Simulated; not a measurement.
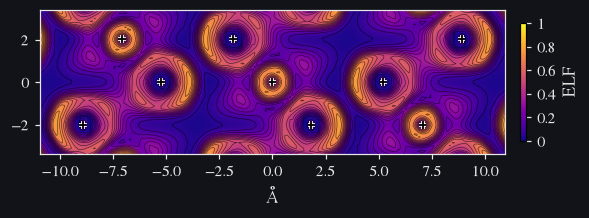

The ELF on a plane through atoms (crosses mark nuclei in the plane).

Level of theory: DFT, PBE, plane waves, PAW.

Candidates:
A. Te2Mo, a = 3.50 Å, b = 3.50 Å, c = 21.21 Å, α = 90.00°, β = 90.00°, γ = 120.00°. Space group R-3m; started from the CdCl2 (3R octahedral) bulk prototype, which need not be the ambient phase; computed without spin polarisation.
B. CdTe, a = 3.76 Å, b = 3.76 Å, c = 3.76 Å, α = 90.00°, β = 90.00°, γ = 90.00°. Space group Pm-3m; started from the CsCl prototype, which need not be the ambient phase.
C. BAs, a = 4.61 Å, b = 4.61 Å, c = 4.61 Å, α = 90.00°, β = 90.00°, γ = 90.00°. Space group Fm-3m; started from the rocksalt prototype, which need not be the ambient phase.

Which candidate gave the map?

Answer. Candidate A: Te2Mo on the (110) plane of the conventional cell, which holds Mo and Te. Te–Mo (2.73 Å): the ELF is about 0.50 at the midpoint.

Timing: 3 timed runs behind this (PBE single point; inputs of 2 to 3 atoms) took 0.36 to 1.5 s of wall time each, on 4 threads (processor not recorded). The program was a development build.
